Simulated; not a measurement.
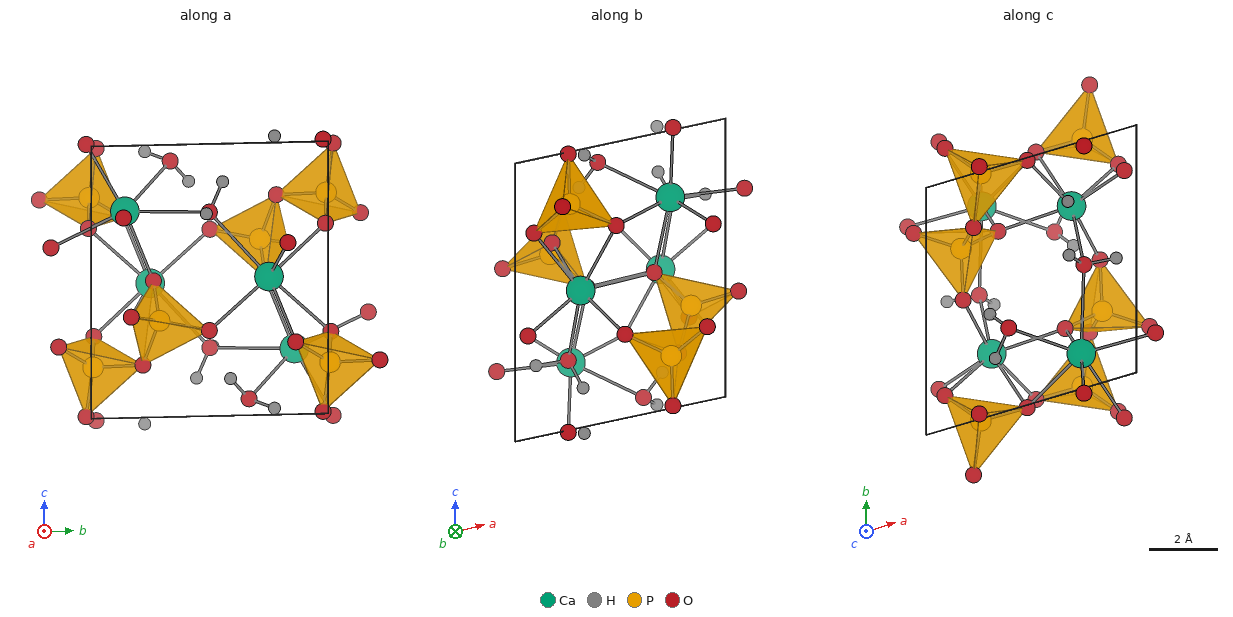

Structure drawing (polyhedral), viewed along the a axis, along the b axis and along the c axis. The wireframe shows the conventional unit cell. Some atoms of the next cells are drawn as well.

Edges and angles: a = 6.69 Å, b = 7.37 Å, c = 8.29 Å, α = 84.99°, β = 77.04°, γ = 72.73°.

Pairs joined by sticks: Ca–O up to 2.99 Å, H–O up to 1.27 Å, O–P up to 2.01 Å (cut-off distances).

The composition is Ca2P2H4O9.

Q: Describe the environment of the H atoms.

A: Each H has one O at about 1.0 Å.

Q: To which atoms is each Ca bonded?

A: Seven O at about 2.3 to 2.6 Å.

Q: What is the topology of the bonding, in broad terms?

A: With all bonds counted the structure is a three-dimensional framework. Leaving out the bonds to Ca, what remains is separate H2O and P2O7 groups.

Q: State the type of polyhedra and their mode of sharing.

A: The polyhedra are PO4 tetrahedra; they share corners.

Source of the structure: a structure as deposited in the Crystallography Open Database. Earlier steps of the study may have refined or changed the cell and positions. The program was used for an electronic-structure calculation on it.

Timing: the run behind this (34 atoms in its input) took 5.4 min of wall time on one thread of Intel Xeon 6975P-C (Granite Rapids). The command was `dft run input.yaml --threads 1 --pin off --max-ram 3072MiB --backend cpu --events-out ev --progress --plain --runs-dir out`. The host was shared, so the time is rough. The program was a development build.
